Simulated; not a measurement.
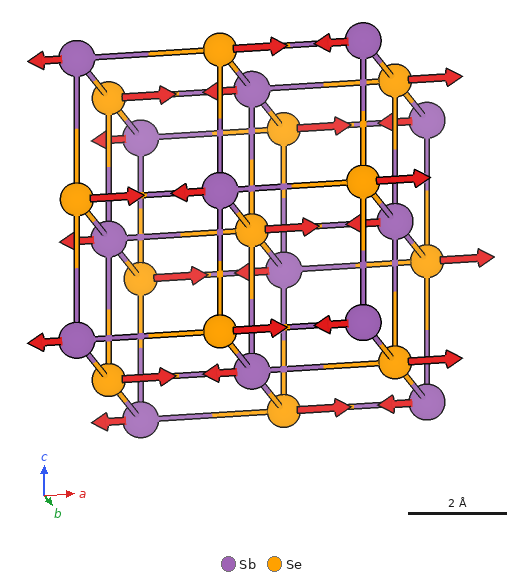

The lowest optical mode of a crystal of SbSe (a generated structure), space group Fm-3m (No. 225), at the zone centre. The red arrows are the displacements of the atoms (eigenvector over the root of the mass), of arbitrary overall length and sign. The picture is a ball-and-stick view of the conventional cell (4 times the calculation's cell), seen from a free direction. Lengths and directions refer to the drawn axes.

The calculation used an electronic-structure code, DFT PBE, scalar-relativistic, plane waves, PAW. Set-up: plane-wave cutoff 420 eV; k-point mesh 12 × 12 × 12; occupations fermi dirac; smearing width 0.15 eV; no spin polarisation.

The frequencies depend somewhat on the k-mesh and the smearing.

Q: Is this crystal at a minimum with respect to the drawn distortion?

A: Yes: this softest mode has a real frequency, and so have all others here. That speaks for this wave vector alone: the rest of the zone isn't judged here. This is the T₁u mode (triply degenerate; one member of the set is drawn) at 3.21 THz, the only optical level, infrared-active by symmetry. The Se sublattice moves against the Sb sublattice, along a; it stretches short Sb–Se bonds (3.00 Å); the kinetic energy is shared as Se 61 %, Sb 39 %. In this calculation the crystal has no gap, so free carriers would screen its infrared response.

Cost: the PBE phonon run behind this needed 55 s (wall time) on one thread (processor not recorded). The program was a development build.
